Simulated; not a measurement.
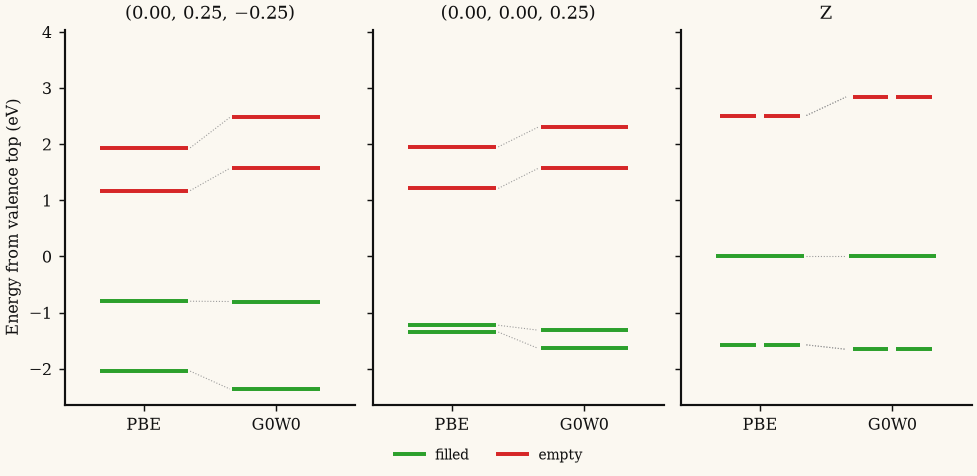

Levels at (0.00, 0.25, −0.25), (0.00, 0.00, 0.25) and Z in PBE and in G0W0, each set counted from its own valence top. Degenerate partners of corrected states are drawn at the same energy at named points, and can be missing at the others. In reduced coordinates of the cell that was run, Z is (0.5, 0.5, 0.5).

System: MoSe2, space group R3m (No. 160), 3 atoms in the primitive cell, relaxed with r2SCAN+rVV10; a = 3.308 Å, c = 19.599 Å (hexagonal axes). Starting point: PBE, built-in PAW set, no spin polarisation, no spin-orbit coupling, 4×4×4 k mesh, 420 eV cutoff, fixed occupations. Many-body step: G0W0 with empty bands 427, screening cutoff 210 eV and frequency treatment contour deformation.

Question: What does G0W0 do to the gap?

Answer: Over the k points that were corrected, the smallest gap goes from 1.17 eV in PBE (Z to (0.00, 0.25, −0.25)) to 1.57 eV in G0W0 (Z to (0.00, 0.00, 0.25)), a change of +0.40 eV (+34 %).

Question: Is the correction a rigid shift of the empty levels?

Answer: Counted from the valence top, the lowest empty level moves by +0.40 eV at (0.00, 0.25, −0.25), +0.36 eV at (0.00, 0.00, 0.25) and +0.33 eV at Z; over the 11 points that were corrected the shifts run from +0.33 to +0.59 eV: a spread of 0.26 eV on a mean of 0.43 eV, so one scissor shift doesn't describe this level. Only two empty levels a point were corrected, so a higher one could drop under them. The top filled level also moves against the valence top, by −0.34 eV at L.

Question: What are the quasiparticle weights at the band edges?

Answer: The quasiparticle weight (renormalisation factor) lies between 0.71 and 0.76 for the top filled and first empty levels.

```
            k point  PBE direct gap (eV)  G0W0 direct gap (eV)
(0.00, 0.25, −0.25)                 1.97                  2.37
 (0.00, 0.00, 0.25)                 2.44                  2.88
                  Z                 2.51                  2.84
```

The k mesh is coarse (spacing up to 0.55 Å⁻¹), so the values aren't converged. Spin-orbit coupling is left out, which matters for Mo and Se. Bands, cutoffs and mesh are finite, so these values aren't at the basis limit.

Timing: the run behind this (3 atoms in its input) took 22 min on 2 threads (processor not recorded). Launch command: `dft run input.yaml --threads 2 --pin off --max-ram 3686MiB --backend cpu --events-out ev --progress --plain --runs-dir out`. The program was a development build.
